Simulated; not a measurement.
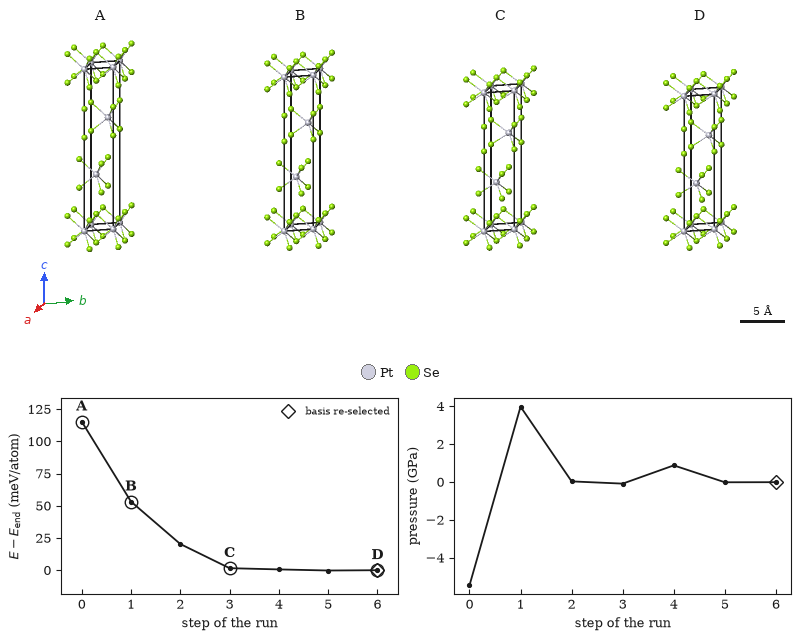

Frames of a relaxation of a crystal of PtSe$_{2}$ (built on the 3R (MoS2) bulk type), marked on the history of the run. The picture is a ball-and-stick view of the conventional cell (3 times the calculation's cell), seen slightly off an axis. Lengths and directions refer to the drawn axes.

Computed with DFT, PBEsol, plane waves, PAW. Set-up: plane-wave cutoff 420 eV; k-point mesh 8 × 8 × 8; occupations fermi dirac; smearing width 0.03 eV; no spin polarisation; cell and atoms relaxed; force threshold 0.01 eV/Å; at most 120 steps.

**Describe the path.**

After 5 accepted moves (6 points after the start) the energy has fallen by 115 meV per atom. Largest force component: 0.94 eV/Å at the start, 0.0076 eV/Å at the end. The pressure goes from −5.46 to −0.01 GPa. The SCF was repeated once at an unchanged geometry on a basis and grid sized afresh for the cell, which shifted the energy by 0.2 meV per atom at most. A Se atom moves most relative to the cell: 0.052 Å along −c. Largest moves by element: Se 0.052 Å, Pt 0.014 Å. Cell: a = b 3.446 → 3.637 Å (+5.6 %), c 19.003 → 15.873 Å (−16.5 %). Volume −6.9 %. Near-neighbour distances that change, for instance: Se–Se 3.364 → 2.901 Å, Se–Se 3.575 → 3.182 Å, Pt–Se 2.605 → 2.540 Å, Pt–Se 2.605 → 2.565 Å. Among the angles between lasting bonds that change: Se–Pt–Se 80.4° → 69.3°, Se–Pt–Se 82.8° → 91.5°, Pt–Se–Pt 82.8° → 91.5°. The space group stays R3m (No. 160). Cost: 31 s on 2 threads of Arm Neoverse V2 (shared host), peak memory 0.39 GiB. Energy changes below include the shifts from bases selected anew. From step 0 to 1: a Se atom moves most (0.09 Å), volume −3.4 %, energy −62.1 meV per atom. From step 1 to 3: Se atoms move most (0.08 Å), volume −1.5 %, energy −51.7 meV per atom. From step 3 to 6: a Se atom moves most (0.05 Å), volume −2.2 %, energy −1.6 meV per atom.
